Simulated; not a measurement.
System: Ge (space group P6/mmm).

Calculation: plane-wave DFT, scalar-relativistic PAW made under PBE with cores redone for the functional, no dispersion; the given relaxed cell is scaled uniformly, energy at zero smearing counts from the unscaled cell, pressure at the given Fermi-Dirac smearing is positive in compression. All runs: no spin polarisation.

- wave cutoff: 420 eV
- smearing width: 0.1 eV

Settings that differ: BLYP: k mesh 8×8×12; LDA: k mesh 9×9×13; PBEsol: k mesh 9×9×13; RPBE: k mesh 8×8×13; revPBE: k mesh 8×8×13; V(given) differs: BLYP 21.59 Å³/atom, LDA 17.98 Å³/atom, PBEsol 18.39 Å³/atom, RPBE 19.87 Å³/atom, revPBE 19.73 Å³/atom.

Describe the result: the pressure against V/V(given), with one curve for each functional. The cases: BLYP; LDA; PBEsol; RPBE; revPBE.

The fitted equilibrium volumes, smallest first, are LDA 17.96, PBEsol 18.37, revPBE 19.73, RPBE 19.87, BLYP 21.53 Å³/atom. The fitted bulk moduli, smallest first, are BLYP 47.6, RPBE 59.6, revPBE 60.9, PBEsol 75.5, LDA 79.1 GPa. For BLYP, the pressure falls from 7.90 GPa at V/V(given) 0.88 to −4.27 GPa at 1.12, and changes sign near 1.00. For LDA, the pressure falls from 13.27 GPa at V/V(given) 0.88 to −6.95 GPa at 1.12, and changes sign near 1.00.

BLYP:
```csv
V/V(given),pressure (GPa)
0.88,7.90
0.92,4.65
0.96,2.04
1.00,-0.07
1.04,-1.77
1.08,-3.15
1.12,-4.27
```

LDA:
```csv
V/V(given),pressure (GPa)
0.88,13.27
0.92,7.84
0.96,3.49
1.00,-0.03
1.04,-2.85
1.08,-5.13
1.12,-6.95
```

PBEsol:
```csv
V/V(given),pressure (GPa)
0.88,12.62
0.92,7.45
0.96,3.29
1.00,-0.05
1.04,-2.75
1.08,-4.91
1.12,-6.65
```

RPBE:
```csv
V/V(given),pressure (GPa)
0.88,10.21
0.92,6.05
0.96,2.73
1.00,0.07
1.04,-2.07
1.08,-3.79
1.12,-5.16
```

revPBE:
```csv
V/V(given),pressure (GPa)
0.88,10.41
0.92,6.17
0.96,2.78
1.00,0.06
1.04,-2.12
1.08,-3.88
1.12,-5.28
```

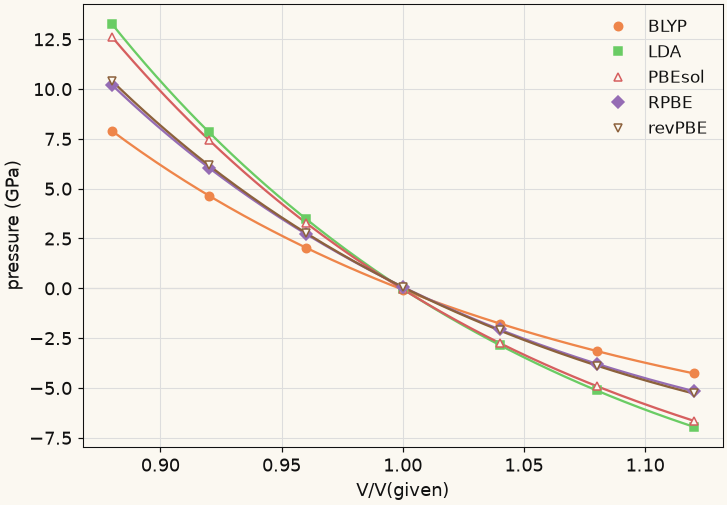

Cost: 34 timed runs behind this (inputs of 3 atoms) needed 1.8 to 11 s of wall time each (median 3.5 s), on 2 threads of various Arm Neoverse processors (where recorded). For example: revPBE equation of state (7 runs), 1.8 to 3.4 s each; RPBE equation of state (7 runs), 2.7 to 4.9 s each; PBEsol equation of state (7 runs), 2.9 to 4.5 s each; BLYP equation of state (6 runs), 6.9 to 11 s each. This isn't a like-for-like benchmark. Some hosts were shared with other jobs. The program was a development build.
